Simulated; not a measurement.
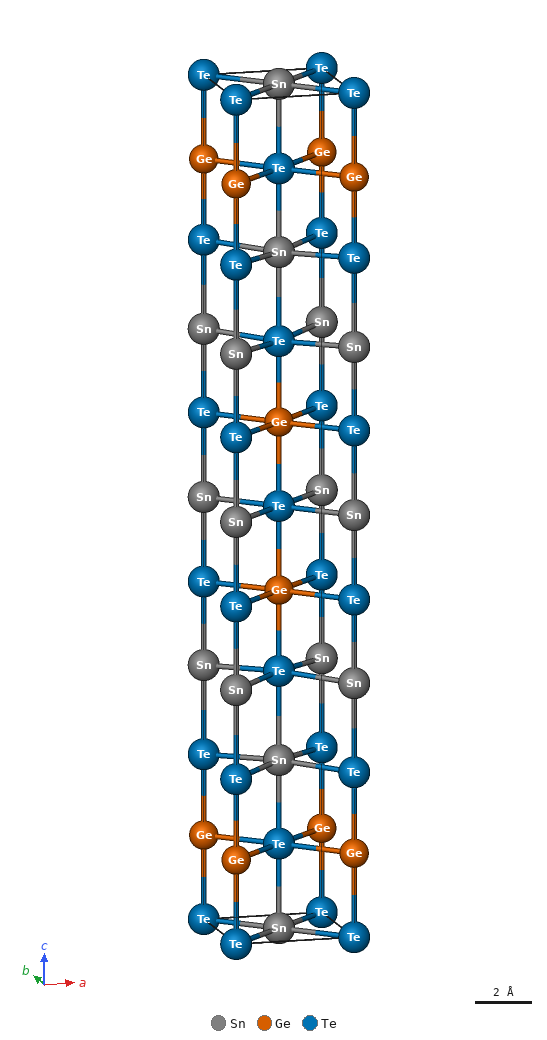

Shown here is a ball-and-stick view of the crystal, taken slightly off an axis. One conventional unit cell is framed, with atoms on its boundary repeated. Cell: a = 4.43 Å, b = 4.43 Å, c = 31.29 Å, α = 90.00°, β = 90.00°, γ = 90.00°.

The structure comes from a structure type filled with these elements by a generator (whether the compound takes this form wasn't checked). Earlier steps of the study, as a rule a relaxation of our own, may have changed the cell and positions, so they can lie some per cent off the listed ones. It went into a calculation with the program.

In words:

Answer. The structure is one of Sn₃Ge₂Te₅. The structure has I4/mmm (No. 139) symmetry and a body-centred tetragonal lattice. With Z = 2, the cell contains 6 Sn, 4 Ge, 10 Te. Around each Sn lie six Te in a distorted octahedral arrangement at about 3.1 to 3.3 Å. Ge is linked to six Te in an octahedral arrangement at about 3.0 to 3.1 Å. Te takes three kinds of site: 4e with five Sn and one Ge in a distorted octahedral arrangement (about 3.1 to 3.3 Å to Sn, 3.0 Å to Ge); 4e with four Ge and two Sn in an octahedral arrangement (about 3.1 Å to Ge, 3.1 Å to Sn); 2a with four Sn and two Ge in an octahedral arrangement (about 3.1 Å to Sn, 3.1 Å to Ge). The bonds build a three-dimensional framework.

Method used: DFT r2SCAN, scalar-relativistic, plane waves, PAW. It ran with plane waves up to 500 eV, k-points about 0.17 Å⁻¹ apart, Gaussian smearing of 0.01 eV, no spin polarisation.

What is the band gap, if any?

Answer. A semiconductor at this level, with a gap of 0.09 eV, indirect.

State the Bader charges by element.

Answer. Sn +0.70 e; Ge +0.47 e; Te -0.64 to -0.56 e.

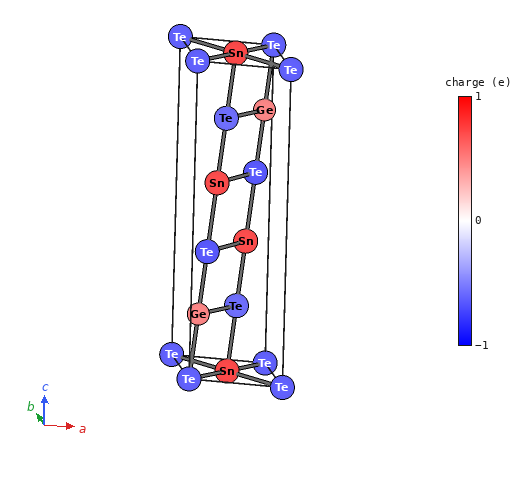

The atoms coloured by those charges. The run's cell of 10 atoms is drawn in a reduced setting, so axes and origin can differ from the first picture.

Has the structure come to rest?

Answer. No. The largest force is 0.06 eV/Å, on Sn. The pressure is -0.9 GPa, so the cell would contract.

Cost: the r2SCAN single point behind this (10 atoms in its input) needed 11 min (wall time) on 4 threads of Arm Neoverse V2, with a peak memory of 7.1 GiB. Launch command: `dft run input.yaml --threads 4 --pin off --max-ram 8192MiB --backend cpu --events-out ev --progress --plain --runs-dir out`. The host was shared, so the time is rough. The program was a development build.
